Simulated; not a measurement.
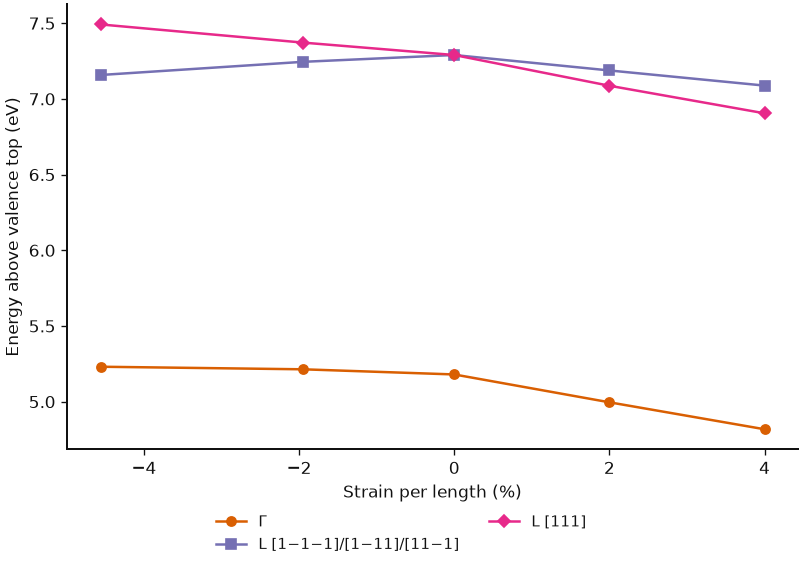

Lowest conduction level at each named k point, counted from the valence-band top at Γ.

System: rocksalt NaCl, space group Fm-3m, 2 atoms in the primitive cell, relaxed with r2SCAN; unstrained, cubic a = 5.605 Å. The cell is strained biaxially in the (111) plane; the length along [111] is relaxed again with r2SCAN. Points keep the names of the unstrained cell; those that the strain makes unlike carry their directions on the cubic axes x, y, z. PBE, built-in PAW set, no spin polarisation, no spin-orbit coupling, 8×8×8 k mesh, 420 eV cutoff, Fermi-Dirac smearing of 0.02 eV.

Q: How does the strain split the L points of the conduction band?

A: Unstrained, the L points are equivalent. At −4.56 % the lowest conduction level is 7.16 eV at L [1−1−1]/[1−11]/[11−1] and 7.49 eV at L [111] above the valence top, a splitting of 0.33 eV, which isn't proportional to the strain.

Q: Which of these conduction levels is lowest, and does that change?

A: The lowest is the one at Γ, over the whole range, so among these points the gap stays direct.

The values:
| strain | Γ (eV) | L [1−1−1]/[1−11]/[11−1] (eV) | L [111] (eV) |
| --- | --- | --- | --- |
| −4.56 % | 5.23 | 7.16 | 7.49 |
| −1.95 % | 5.21 | 7.25 | 7.37 |
| 0 % | 5.18 | 7.29 | 7.29 |
| +2 % | 5.00 | 7.19 | 7.09 |
| +4 % | 4.82 | 7.09 | 6.91 |

The strain splits the threefold valence top at Γ, and levels count from its highest part. LDA, GGA and most meta-GGA functionals understate gaps.

Cost: 5 timed runs behind this (PBE single point; inputs of 2 atoms) took 0.64 to 1.6 s of wall time each (median 0.97 s), on 2 to 4 threads of Arm Neoverse V1 (where recorded). Launch command of the longest: `dft run input.yaml --threads 2 --pin off --max-ram 2211MiB --backend cpu --events-out ev --progress --plain --runs-dir out`. Some hosts were shared, so the times are rough. The program was a development build.
